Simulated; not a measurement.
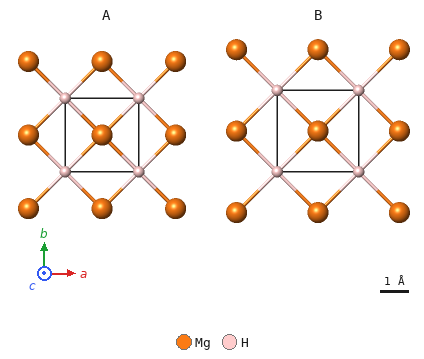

Two geometries of crystalline MgH (a generated structure, set up in P4/mmm) (coarse preliminary run), drawn at one scale. One is the start of a relaxation, the other its converged end. The picture is a ball-and-stick view of the cell of the calculation, seen along the c axis.

Theory: DFT PBE, scalar-relativistic, plane waves, PAW. Settings: plane-wave cutoff 420 eV; k-point mesh 6 × 6 × 6; occupations gaussian; smearing width 0.1 eV; no spin polarisation; cell and atoms relaxed; force threshold 0.04 eV/Å; at most 70 steps.

Which geometry has the lower energy?

Structure B is the relaxed one. No atom moves by more than 0.005 Å relative to the cell. The volume changes by +23.8 %, with a = b 2.689 → 2.976 Å (+10.7 %), c 3.151 → 3.186 Å (+1.1 %). Near-neighbour distances that change, for instance: Mg–Mg 2.689 → 2.976 Å, H–Mg 1.901 → 2.104 Å. The space group stays P4/mmm (No. 123). Over 4 accepted moves (6 points after the start) the energy falls by 154 meV per atom. All forces vanish by symmetry, so only the cell relaxes. The pressure goes from 15.01 to 0.06 GPa. At 2 points the geometry stayed and the basis and grid were re-selected for the new cell (energy shift of 2.5 meV per atom at most each time).

Limits of the set-up: the k-point mesh may be coarse for a cell with partly filled bands.

Timing: the PBE cell relaxation behind this (2 atoms in its input) took 4.6 s of wall time on one thread of Intel Xeon Platinum 8375C (Ice Lake), with a peak memory of 0.34 GiB. Launch command: `dft run input.yaml --threads 1 --pin off --max-ram 2048MiB --backend cpu --events-out ev --progress --plain --runs-dir out`. The host was shared with other jobs. The program was a development build.
